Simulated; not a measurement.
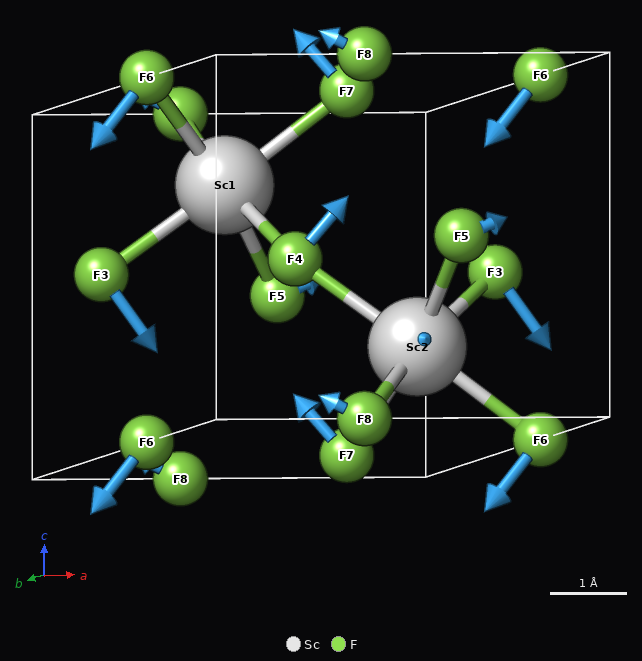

The lowest optical mode of crystalline ScF3 (a generated structure), space group P6₃22 (No. 182), at the zone centre. The blue arrows give the relative displacements of the atoms. A ball-and-stick model of the cell of the calculation, seen from a free direction.

Computed with DFT PBE, scalar-relativistic, plane waves, PAW.

Input
```yaml
crystal:
  lattice:
    - [5.2054482642, 0.0, 0.0]
    - [-2.6027241321, 4.5080504349, 0.0]
    - [0.0, 0.0, 4.8920304613]
  atoms:
    - { symbol: Sc, position: [0.3333333333, 0.6666666667, 0.75] }
    - { symbol: Sc, position: [0.6666666667, 0.3333333333, 0.25] }
    - { symbol: F, position: [0.0, 0.6231092903, 0.5] }
    - { symbol: F, position: [0.3768907097, 0.3768907097, 0.5] }
    - { symbol: F, position: [0.6231092903, 0.0, 0.5] }
    - { symbol: F, position: [0.0, 0.3768907097, 0.0] }
    - { symbol: F, position: [0.6231092903, 0.6231092903, 0.0] }
    - { symbol: F, position: [0.3768907097, 0.0, 0.0] }
basis:
  ecutwfc: 420
kpoints:
  mp_grid: { grid: [6, 6, 6] }
hamiltonian:
  xc: pbe
scf:
  occupations: { method: fixed }
output:
  eigenvalues: true
phonons:
  method: dfpt
  dielectric: true
  rigid_motions: translations
  eigenvectors: true
  qmesh: [2, 2, 2]
  temperatures: { t_max: 1000, t_step: 100 }
  qpath:
    path:
      - [[0.0, 0.0, 0.0], [0.5, 0.0, 0.0], [0.33333333, 0.33333333, 0.0], [0.0, 0.0, 0.0], [0.0, 0.0, 0.5], [0.5, 0.0, 0.5], [0.33333333, 0.33333333, 0.5], [0.0, 0.0, 0.5]]
      - [[0.5, 0.0, 0.5], [0.5, 0.0, 0.0]]
      - [[0.33333333, 0.33333333, 0.5], [0.33333333, 0.33333333, 0.0]]
    npoints: 8
```

Command:
```bash
dft run input.yaml --threads 1 --pin off --max-ram 2560MiB --backend cpu --events-out ev --progress --plain --runs-dir out
```

Frequencies are those without the non-analytic (LO–TO) term.

**Is the structure stable against all modes at this point?**

Yes: this softest mode has a real frequency, and so have all others here. That speaks for this wave vector alone: the rest of the zone isn't judged here. This is the E₂ mode (doubly degenerate; one member of the set is drawn) at 108 cm⁻¹, the lowest optical level, Raman-active by symmetry. Atoms of one kind move against one another, with no net shift of any sublattice; the F–Sc bond lengths don't change to first order, so for these it is a bending, tilting or sliding motion; the kinetic energy is shared as F 98 %, Sc 2 %.

Time and hardware: the PBE phonon run behind this took 25 min of wall time on one thread of Arm Neoverse V1, with a peak memory of 1.9 GiB. The host was shared with other jobs. The program was a development build.
